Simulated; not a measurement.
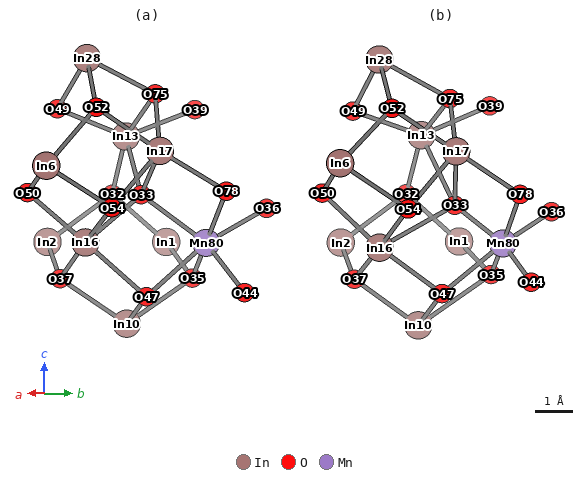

The structure of a defect cell of composition In31O48Mn (cell charge +4) before (left) and after (right) a relaxation, at one scale.

A ball-and-stick model of the atoms within 4.2 Å of the atom that moves most (axes of the cell of the calculation (origin shifted)), seen from a free direction.

These are results of DFT, PBEsol, PAW, plane waves, not measurements. Settings: plane-wave cutoff 420 eV; k-point mesh 1 × 1 × 1; mesh shifted by (0.25, 0.25, 0.25); no spin polarisation; atoms relaxed in a fixed cell; force threshold 0.03 eV/Å; at most 80 steps.

**Describe what moved and what it gained.**

Over 8 geometry steps the energy falls by 5.133 eV per cell of the calculation. Largest force component: 2.3 eV/Å at the start, 0.025 eV/Å at the end. The largest move is that of O33, 0.64 Å along [−3 3 −2]. By element the largest moves are O 0.64 Å, Mn 0.22 Å, In 0.16 Å. The lattice vectors keep their values. Among the contacts that change: O33–Mn80 2.207 → 1.679 Å, O44–Mn80 2.183 → 1.681 Å, O35–Mn80 2.148 → 1.701 Å, In16–O33 2.166 → 2.598 Å. Bond angles that change, for instance: In13–O33–In16 123.6° → 106.0°, In16–O33–In17 100.4° → 85.7°, In17–O33–Mn80 99.3° → 112.6°. The run took 15 s on 1 × NVIDIA GB300 Max-Q with 8 threads of Arm Neoverse-V2, peak memory 2.2 GiB.

Limits of the set-up: an element that often carries a moment was run without spin polarisation; the cell is charged, on a uniform background, and energies carry no finite-size correction.
